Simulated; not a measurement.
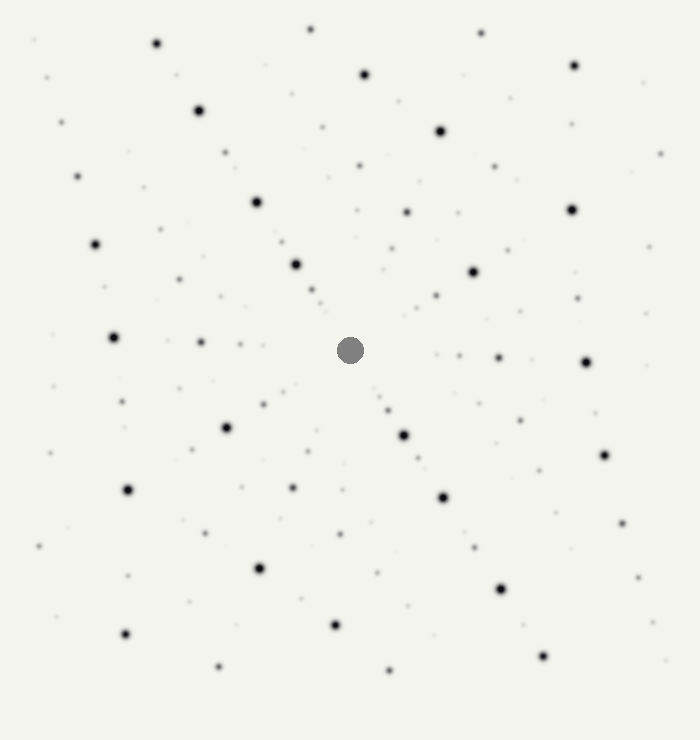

Simulated back-reflection Laue pattern (white X-rays, 0.45 to 2.2 Å, flat plate covering ±45° about the beam, kinematic intensities, seen from the source).

**Which symmetry elements lie along the beam?**

2mm: a twofold axis with two mirror lines.

The crystal is Si, space group Fm-3m (No. 225), a = 3.83 Å. Structure: the input geometry of an electronic-structure calculation (not necessarily at equilibrium); the starting structure was generated, so it need not be a known form of this composition.

**Which direction points towards the source?**

[110] or one equivalent to it by a rotation of the Laue group. In Laue class m-3m no other family of directions with a member of indices 0 and ±1 has this symmetry.

Cost: the run behind this needed 1.2 s on 2 threads of Arm Neoverse V1. The host was shared, and the program was a development build.
